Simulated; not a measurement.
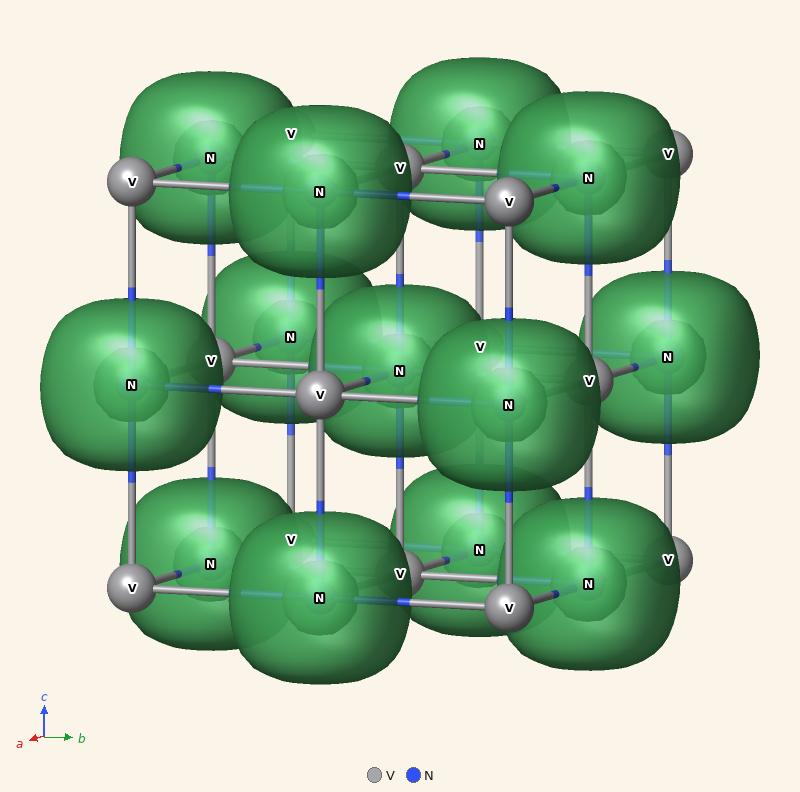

VN. Isosurface of the electron localisation function at 0.6 (green), seen slightly off an axis. Core shells and regions of very low density are left out. Sticks mark near contacts.

Space group Fm-3m; computed pressure about −3 GPa in this cell; spin-polarised.

Theory: DFT, r2SCAN, plane-wave PAW, default files, scalar-relativistic.

Core electrons are frozen (PAW), and the valence fields are smoothed inside the atomic spheres.

> Identify the bonds, lone pairs and shells in this picture.

At this value the surface marks out four regions wrapped around N (the valence shell of each), counted in one cell of 8 atoms. Regions shared between cells count once.

Values along some short contacts:
V–N (2.06 Å): the ELF peaks at about 0.80 in the valence shell of N, 0.6 Å from its nucleus, and is about 0.20 at the midpoint (no shared electron pair shows on this line).

> How are the moments arranged in this solution?

Parallel moments, as they must be, since the calculation's own cell holds one magnetic site; site moments V: +0.7 μB (×4) in one cell of 8 atoms.

Cost: the run behind this (2 atoms in its input) needed 39 s (wall time) on one thread of Intel Xeon Platinum 8259CL (Skylake/Cascade Lake), with a peak memory of 0.58 GiB. The host was shared with other jobs. The program was a development build.
